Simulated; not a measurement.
WS

```cif
data_structure
_symmetry_space_group_name_H-M 'P 1'
_symmetry_Int_Tables_number 1
_cell_length_a 2.9593
_cell_length_b 2.9593
_cell_length_c 2.9593
_cell_angle_alpha 90.000
_cell_angle_beta 90.000
_cell_angle_gamma 90.000
_cell_volume 25.92
loop_
_atom_site_label
_atom_site_type_symbol
_atom_site_fract_x
_atom_site_fract_y
_atom_site_fract_z
_atom_site_occupancy
W1 W 0.50000 0.50000 0.50000 1
S1 S 0.00000 0.00000 0.00000 1
```

Space group Pm-3m; a generated structure, not necessarily the stable one.

Method: Kohn-Sham DFT of a periodic cell, revPBE with D3(BJ), built-in PAW.

Core electrons are frozen (PAW), and the valence fields are smoothed inside the atomic spheres.

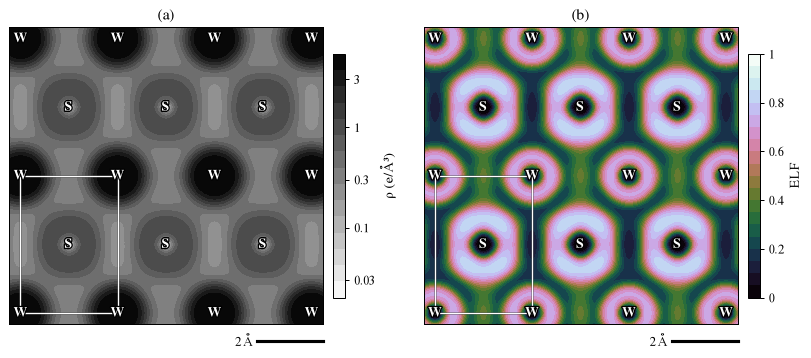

Figure 1. (a) valence pseudo-density; (b) electron localisation function on the (011) plane of the conventional cell.

Question: Interpret the plot.

Answer:
- The plane passes through W and S nuclei.
- W–S (2.56 Å): ρ at the midpoint is about 0.46 e/Å³; the ELF peaks at about 0.85 in the valence shell of S, 0.8 Å from its nucleus, and is about 0.35 at the midpoint.
- W–W (2.96 Å): ρ is about 0.33 e/Å³ halfway; the ELF is about 0.40 at the midpoint.
- Between the atoms the lowest density in this plane is 0.21 e/Å³.
- The features right at W lie inside the PAW spheres, where the map follows smoothed inner orbitals and isn't to be read closely.

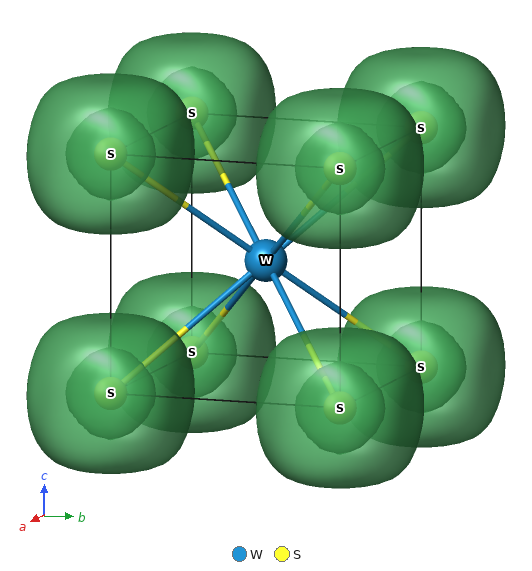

Figure 2. Isosurface of the electron localisation function at 0.65 (green), seen slightly off an axis. Core shells and regions of very low density are left out. Sticks mark near contacts.

Question: Describe the localisation domains.

Answer: The ELF exceeds this value in one region wrapped around S (its valence shell), counted in one cell of 2 atoms. Regions shared between cells count once.

Question: Does the calculation make it a metal, or give it a gap?

Answer: It has no gap at the Fermi level in this calculation; for some compounds with open d or f shells that is a failure of the functional, or of the magnetic order tried, and not a property.

The revPBE+D3(BJ) cell relaxation behind this (2 atoms in its input) took 3.9 s of wall time on 2 threads of Intel Xeon at 2.7 GHz, with a peak memory of 0.34 GiB. Launch command: `dft run input.yaml --threads 2 --pin off --max-ram 5632MiB --backend cpu --events-out ev --progress --plain --runs-dir out`. The host was shared with other jobs. The program was a development build.
